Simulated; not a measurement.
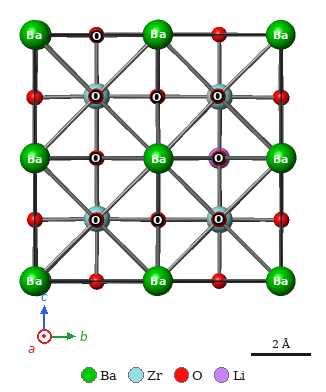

A defect cell of composition Ba$_{8}$Zr$_{8}$O$_{24}$Li, before the relaxation. Style: ball-and-stick. Shown: the cell of the calculation (origin shifted), along the a axis.

Computed with DFT, PBEsol, PAW, plane waves.

Input file:
```yaml
crystal:
  lattice:
    - [8.361961, 0.000000, 0.000000]
    - [0.000000, 8.361961, 0.000000]
    - [0.000000, 0.000000, 8.361961]
  atoms:
    - { symbol: Ba, position: [0.003549, 0.998625, 0.000312] }
    - { symbol: Ba, position: [0.001999, 0.999940, 0.497763] }
    - { symbol: Ba, position: [0.001259, 0.500940, 0.001494] }
    - { symbol: Ba, position: [0.999415, 0.503403, 0.496422] }
    - { symbol: Ba, position: [0.501598, 0.007803, 0.999186] }
    - { symbol: Ba, position: [0.500636, 0.002296, 0.501730], spin: 0.143 }
    - { symbol: Ba, position: [0.499033, 0.497553, 0.000198] }
    - { symbol: Ba, position: [0.503151, 0.500661, 0.499931], spin: 0.143 }
    - { symbol: Zr, position: [0.249757, 0.254794, 0.253556] }
    - { symbol: Zr, position: [0.249311, 0.253003, 0.751315] }
    - { symbol: Zr, position: [0.248622, 0.751162, 0.247898] }
    - { symbol: Zr, position: [0.252943, 0.751669, 0.748110] }
    - { symbol: Zr, position: [0.750949, 0.251821, 0.252793] }
    - { symbol: Zr, position: [0.749077, 0.250222, 0.750896] }
    - { symbol: Zr, position: [0.749289, 0.750314, 0.251947] }
    - { symbol: Zr, position: [0.753189, 0.749419, 0.748317] }
    - { symbol: O, position: [0.251745, 0.250028, 0.000686] }
    - { symbol: O, position: [0.249995, 0.252130, 0.499564] }
    - { symbol: O, position: [0.250498, 0.748776, 0.000626] }
    - { symbol: O, position: [0.251064, 0.751033, 0.500974], spin: 0.143 }
    - { symbol: O, position: [0.750937, 0.251257, 0.997005] }
    - { symbol: O, position: [0.752187, 0.249848, 0.500311] }
    - { symbol: O, position: [0.750964, 0.748472, 0.000999] }
    - { symbol: O, position: [0.746030, 0.748763, 0.500044], spin: 0.143 }
    - { symbol: O, position: [0.000862, 0.250507, 0.248333] }
    - { symbol: O, position: [0.003985, 0.248270, 0.750411] }
    - { symbol: O, position: [0.995307, 0.747856, 0.250740] }
    - { symbol: O, position: [0.002964, 0.743605, 0.751326] }
    - { symbol: O, position: [0.501577, 0.251040, 0.246122] }
    - { symbol: O, position: [0.498610, 0.250094, 0.751831] }
    - { symbol: O, position: [0.500756, 0.753673, 0.250253], spin: 0.143 }
    - { symbol: O, position: [0.497244, 0.749666, 0.750825], spin: 0.143 }
    - { symbol: O, position: [0.251277, 0.000505, 0.249882] }
    - { symbol: O, position: [0.251054, 0.997682, 0.746233] }
    - { symbol: O, position: [0.250215, 0.502483, 0.247325] }
    - { symbol: O, position: [0.248461, 0.499691, 0.749702] }
    - { symbol: O, position: [0.749026, 0.001492, 0.248235] }
    - { symbol: O, position: [0.747610, 0.002101, 0.745074] }
    - { symbol: O, position: [0.749219, 0.499892, 0.250305] }
    - { symbol: O, position: [0.752558, 0.497296, 0.749367] }
    - { symbol: Li, position: [0.499668, 0.748624, 0.499358], spin: 0.143 }
  symmetry: { detect: false }
kpoints:
  mp_grid: { grid: [1, 1, 1], shift: [0.25, 0.25, 0.25] }
hamiltonian:
  xc: pbesol
magnetization:
  spin_polarized: true
scf:
  occupations: { method: fermi_dirac, width: 0.01 }
relax:
  f_tol: 0.03
  max_steps: 80
  escape_saddle: false
  adjacent_minimum: "off"
output:
  forces: true
  eigenvalues: true
  populations: true
```

Command:
```bash
dft run in.yaml --threads 8 --pin off --max-ram 13300MiB --runs-dir r --events-out ev --progress --plain
```

### Predict the outcome.

The energy falls by 1.984 eV per cell of the calculation in 6 geometry steps. Largest force component: 4.8 eV/Å at the start, 0.028 eV/Å at the end. Ba8 moves most: 0.35 Å along −b. By element the largest moves are Ba 0.35 Å, O 0.15 Å, Zr 0.07 Å, Li 0.02 Å. The cell stays as it was. Some distances before and after: Ba6–Ba8 4.167 → 3.478 Å, Ba8–Li41 2.074 → 2.441 Å, Ba6–Li41 2.121 → 2.444 Å, Ba8–O30 2.971 → 2.687 Å. Among the angles between lasting bonds that change: Ba6–O18–Ba8 89.4° → 79.5°, Ba6–O30–Ba8 89.6° → 80.0°, Ba8–O35–Zr11 90.5° → 98.1°. Cost: 57 s on 8 threads of AMD EPYC 7R43 64-Core Processor, peak memory 1.8 GiB.

The end point in the same view:

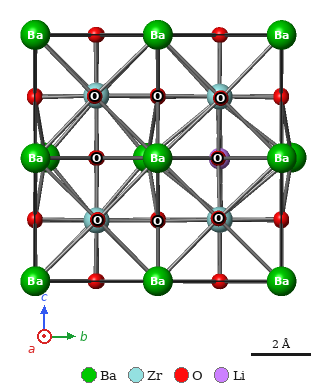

Limits of the set-up: the periodic images lie only 8.4 Å apart, so the values are limited by the cell's size.
